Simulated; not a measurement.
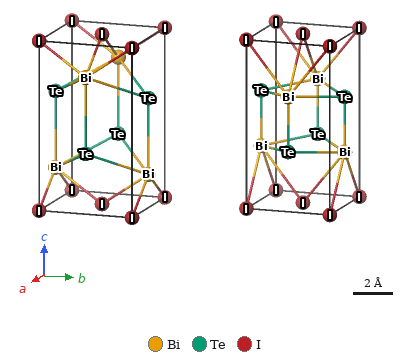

Two geometries of crystalline BiTeI (built on the CaClF-129 type type), drawn at one scale. One is the start of a relaxation, the other its converged end. The picture is a ball-and-stick view of the cell of the calculation, seen slightly off an axis.

Theory: DFT, PBEsol, plane waves, PAW. (plane-wave cutoff 420 eV; k-point mesh 4 × 4 × 2; occupations fermi dirac; smearing width 0.03 eV; no spin polarisation; cell and atoms relaxed; force threshold 0.01 eV/Å; at most 120 steps)

**Which geometry has the lower energy?**

The right one is the relaxed one. The largest moves relative to the cell, 1.12 Å, are those of Bi atoms. By element the largest moves are Bi 1.12 Å, Te 0.01 Å. I stays in place. The drawn cell changes as follows: a = b 5.154 → 4.632 Å (−10.1 %), c 9.098 → 9.043 Å (−0.6 %); the volume changes by −19.7 %. Near-neighbour distances that change, for instance: Bi–Te 4.094 → 2.958 Å, Bi–Te 3.924 → 3.291 Å, Bi–I 3.130 → 3.699 Å, I–I 3.645 → 3.275 Å. The space group stays P4/nmm (No. 129). Over 10 accepted moves (11 points after the start) the energy falls by 3.008 eV per cell of the calculation. Largest force component: 1.6 eV/Å at the start, 0.0075 eV/Å at the end. Pressure: −3.10 GPa at the start and −0.02 GPa at the end. The SCF was repeated once at an unchanged geometry on a basis and grid sized afresh for the cell, which shifted the energy by 5.3 meV per cell of the calculation at most.

Timing: the PBEsol relaxation behind this (6 atoms in its input) needed 40 s on 2 threads of AMD EPYC 7R13 (Zen 3), with a peak memory of 0.78 GiB. Command: `dft run input.yaml --threads 2 --pin off --max-ram 29491MiB --backend cpu --events-out ev --progress --plain --runs-dir out`. The host was shared with other jobs. The program was a development build.
